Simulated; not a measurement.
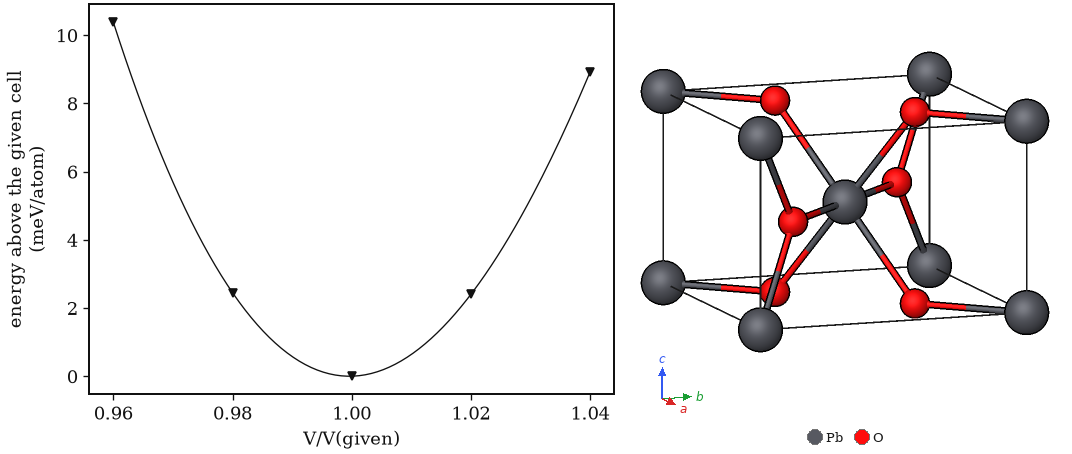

The plot gives the computed energy above the given cell against V/V(given) for PbO₂, space group P4_2/mnm (No. 136) (cell built by us, not taken from a database). The conventional cell is drawn beside the plot.

Structure:
```yaml
crystal:
  lattice:
    - [4.93805, 0.00000, 0.00000]
    - [0.00000, 4.93805, 0.00000]
    - [0.00000, 0.00000, 3.38828]
  atoms:
    - { symbol: Pb, position: [0.00000, 0.00000, 0.00000] }
    - { symbol: Pb, position: [0.50000, 0.50000, 0.50000] }
    - { symbol: O, position: [0.30753, 0.30753, 0.00000] }
    - { symbol: O, position: [0.80753, 0.19247, 0.50000] }
    - { symbol: O, position: [0.19247, 0.80753, 0.50000] }
    - { symbol: O, position: [0.69247, 0.69247, 0.00000] }
```

Computed with an electronic-structure code: plane-wave density functional theory, PAW datasets, Gaussian smearing 0.05 eV: equation of state, the given zero-pressure cell scaled in volume with shape and atoms relaxed (as far as symmetry leaves them free). Level: LDA, no spin polarisation. The state reached is without moments.

exact exchange fraction 0; fraction rule fixed; exchange screening 0 1/Å; wave cutoff 420 eV; k mesh 6×6×8.

V(given) is 13.77 Å³/atom.

From this curve and the settings, what does the calculation give for the pressure at the same points?

The pressure falls from 6.37 GPa at V/V(given) 0.96 to −4.90 GPa at 1.04, and changes sign near 1.00.

```json
{"V/V(given)": "0.96", "pressure (GPa)": "6.37"}
{"V/V(given)": "0.98", "pressure (GPa)": "2.94"}
{"V/V(given)": "1.00", "pressure (GPa)": "-0.02"}
{"V/V(given)": "1.02", "pressure (GPa)": "-2.68"}
{"V/V(given)": "1.04", "pressure (GPa)": "-4.90"}
```

Keep in mind: a gap on the mesh alone may be smaller or close between its points; no spin-orbit coupling, which matters for these elements.

Time and hardware: 5 of the runs behind this (LDA fixed-volume relaxation; inputs of 6 atoms) took 7.5 to 18 s of wall time each (median 12 s), on 4 threads of Arm Neoverse V1. Launch command: `dft run input.yaml --threads 4 --pin off --max-ram 8192MiB --backend cpu --events-out ev --progress --plain --runs-dir out`. The hosts were shared, and the program was a development build.
